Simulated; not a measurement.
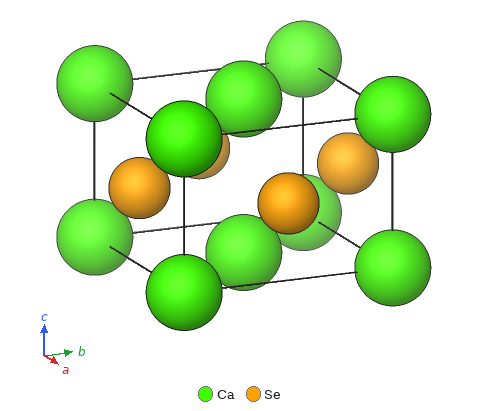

Spheres-only representation of a periodic structure, projected slightly off an axis. The edges of the conventional unit cell are marked.

CaSe, space group Cmmm (No. 65), a = 5.093 Å, b = 5.188 Å, c = 3.635 Å, α = 90.00°, β = 90.00°, γ = 90.00°. The structure was taken from a structure type filled with these elements by a generator (whether the compound takes this form wasn't checked). The cell was then strained or its atoms displaced on purpose. It was the input of a calculation with the program.

This one geometry was computed with an electronic-structure code (DFT, plane waves, PAW) at three levels of theory: HSE06, PBE and r2SCAN. It was relaxed with r2SCAN and then strained.

Question: How does the band gap change with the level of theory?

Answer: PBE: a gap of 0.77 eV, indirect, though the smallest direct gap is only 1 meV larger; r2SCAN: a gap of 1.24 eV, indirect, though the smallest direct gap is only 1 meV larger; HSE06: a gap of 1.54 eV, indirect, though the smallest direct gap is only 1 meV larger.

Question: Collect the results in a table.

Answer:
| level | cutoff (eV) | k-mesh of the run's cell | gap (eV) | pressure (GPa) |
| --- | --- | --- | --- | --- |
| HSE06 | 420 | 6×6×6 | 1.54 | 0.1 |
| PBE | 420 | 8×8×8 | 0.77 | 0.7 |
| r2SCAN | 500 | 8×8×8 | 1.24 | 0.0 |

Gaps are taken on the k-mesh, the band path or extra points of each run.

Wall-clock times with 2 atoms in the input: PBE single point, 3.2 s; r2SCAN single point, 7.5 s; HSE06 single point, 69 s. They ran on 4 threads of Arm Neoverse N1. Launch command: `dft run input.yaml --threads 4 --pin off --max-ram 3686MiB --backend cpu --events-out ev --progress --plain --runs-dir out`. This isn't a like-for-like benchmark. The hosts were shared, so the times are rough. The program was a development build.
